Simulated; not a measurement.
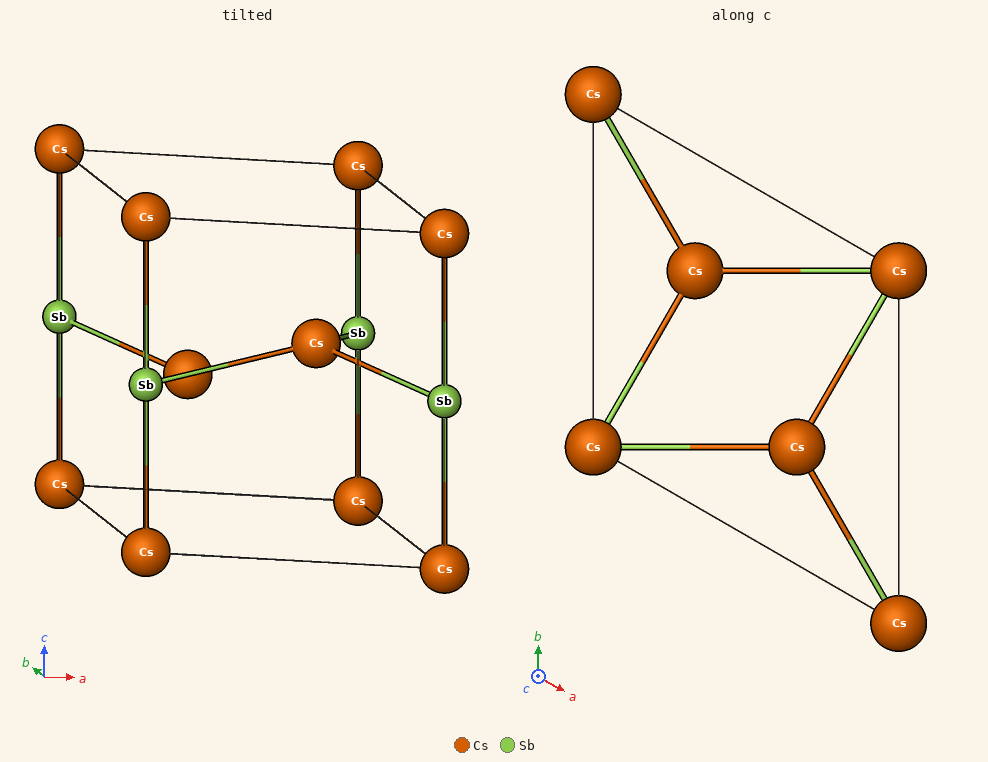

Crystal structure, ball-and-stick style, seen slightly off an axis and along the c axis. Lines trace the edges of the conventional unit cell.

Cs3Sb, space group P-3m1 (No. 164), a = 6.801 Å, b = 6.801 Å, c = 7.629 Å, α = 90.00°, β = 90.00°, γ = 120.00°. The initial geometry was a structure type filled with these elements by a generator (whether the compound takes this form wasn't checked). Earlier steps of the study may have refined or changed the cell and positions. It went into a calculation with the program.

This one geometry was computed with an electronic-structure code (DFT, plane waves, PAW) at three levels of theory: PBE, r2SCAN and LDA.

Question: How does the band gap change with the level of theory?

Answer: All levels give a metal.

Question: Collect the results in a table.

Answer:
| level | cutoff (eV) | k-mesh of the run's cell | gap (eV) | pressure (GPa) |
| --- | --- | --- | --- | --- |
| PBE | 420 | 12×12×6 | metal | 0.0 |
| r2SCAN | 500 | 12×12×6 | metal | -0.1 |
| LDA | 420 | 12×12×6 | metal | -0.9 |

Gaps are taken on the k-mesh, the band path or extra points of each run.

Wall time of the runs with 4 atoms in the input: LDA single point, 2.9 min; PBE single point, 3 min; r2SCAN single point, 5.8 min. They ran on one thread of Arm Neoverse V2. Each time covers all that its run computed. The hosts were shared, and the program was a development build.
